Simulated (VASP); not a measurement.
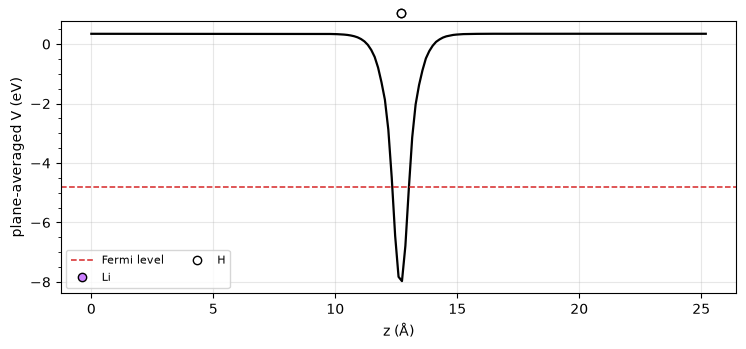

Figure. LiH. Plane average of the electrostatic potential (local pseudopotential plus Hartree) felt by an electron across the slab. Circles mark the heights of the atoms.

Theory: VASP, Kohn-Sham DFT of a periodic cell, PBE, VASP PAW PBE potentials, recommended.

In a PAW calculation such maps are meaningful between the atoms, not at the nuclei.

**How far above the Fermi level of the calculation is the vacuum level?**

5.2 eV. The slab has a gap, so where the Fermi level lies in it, or at its edge, is a convention, and this isn't a work function in the metallic sense.

**How thick is the slab, and how wide the vacuum?**

The outermost nuclei are 0.0 Å apart, in 1 atomic plane; the rest of the cell's height, 25.3 Å, is vacuum.

The PBE single point behind this (2 atoms in its input) took 26 s of wall time on one MPI rank of Intel Xeon 6975P-C (Granite Rapids). Launch command: `mpirun -np 1 vasp_std > vasp.out`. The host was shared with other jobs, which can slow a run.
